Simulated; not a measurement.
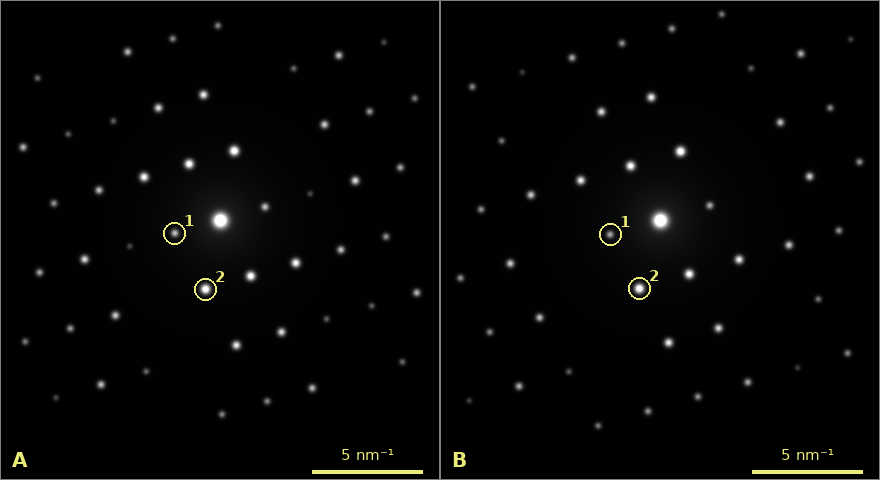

Kinematic electron diffraction patterns (300 kV, B = 0.5 Å², same scale) along [011] of the run's own cell, for the start and the end of one relaxation of BaSi with the program, DFT PBE, scalar-relativistic, plane waves, PAW. k mesh 8×8×8. The start is a known structure type, and the relaxation ends in the nearest stationary point of its symmetry, not necessarily the ground state. Spot 1 is -1 0 0 and spot 2 is 0 -1 1 in both.

Start structure:

```yaml
crystal:
  lattice:
    - [2.24876, -5.94243, 0.00000]
    - [2.24876, 5.94243, 0.00000]
    - [0.00000, 0.00000, 4.43168]
  atoms:
    - { symbol: Ba, position: [0.85475, 0.14525, 0.25000] }
    - { symbol: Ba, position: [0.14525, 0.85475, 0.75000] }
    - { symbol: Si, position: [0.56400, 0.43600, 0.25000] }
    - { symbol: Si, position: [0.43600, 0.56400, 0.75000] }
```

Which pattern belongs to the start structure, and which to the relaxed one?

Answer. B is the start: its cell gives d(1) = 4.206 Å, d(2) = 3.051 Å and an angle of 57.1°. A is the relaxed structure, with d(1) = 4.652 Å (+10.6 %), d(2) = 3.093 Å (+1.4 %) and 62.1°.

Name reflections whose intensity changes strongly on relaxation.

Answer. 3 -2 2 comes into sight.

What did the relaxation do to the structure and the energy?

Answer. The volume changed by +6.6 % to 31.57 Å³ an atom; with the mean shift removed, the atoms moved by up to 0.08 Å relative to the cell (Ba most); the space group stayed Cmcm (No. 63); the free energy fell by 110 meV an atom. Relaxed cell: a = 6.555 Å, b = 6.555 Å, c = 4.142 Å, α = 90.00°, β = 90.00°, γ = 134.79°.

The PBE cell relaxation behind this (4 atoms in its input) took 61 s (wall time) on 2 threads of Arm Neoverse V2, with a peak memory of 0.54 GiB. Command: `dft run input.yaml --threads 2 --pin off --max-ram 2662MiB --backend cpu --events-out ev --progress --plain --runs-dir out`. The host was shared with other jobs. The program was a development build.
